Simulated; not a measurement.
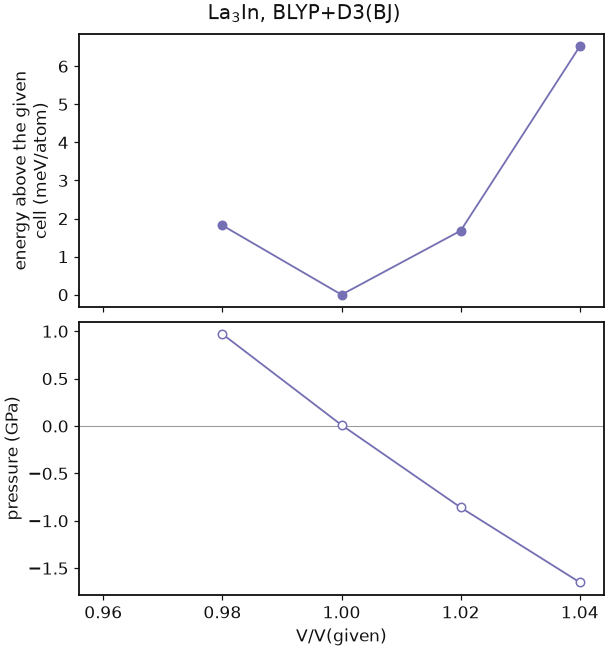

Plotted: energy above the given cell and pressure against V/V(given) for La₃In, space group Pm-3m (No. 221) (cell built by us, not taken from a database).

Cell as given: a = 4.962 Å, b = 4.962 Å, c = 4.962 Å, α = 90.00°, β = 90.00°, γ = 90.00°; 4 atoms.

How it was computed, with an electronic-structure code: plane-wave density functional theory, PAW datasets, Gaussian smearing 0.05 eV: equation of state, the given zero-pressure cell scaled in volume with shape and atoms relaxed (as far as symmetry leaves them free). Level: BLYP with D3(BJ), no spin polarisation. The state reached is without moments.

- exact exchange fraction: 0
- fraction rule: fixed
- exchange screening: 0 1/Å
- wave cutoff: 420 eV
- k mesh: 6×6×6

V(given) is 30.55 Å³/atom.

The point at V/V(given) 0.96 is left out of the plot. What does the calculation give there?

| V/V(given) | energy above the given cell (meV/atom) | pressure (GPa) |
| --- | --- | --- |
| 0.96 | 7.51 | 2.04 |

Limits of the calculation: no spin-orbit coupling, which matters for these elements.

Timing: 5 of the runs behind this (inputs of 4 atoms) took 1.3 to 1.4 s of wall time each (median 1.4 s), on 4 threads of Arm Neoverse V2. Launch command: `dft run input.yaml --threads 4 --pin off --max-ram 6144MiB --backend cpu --events-out ev --progress --plain --runs-dir out`. The hosts were shared, and the program was a development build.
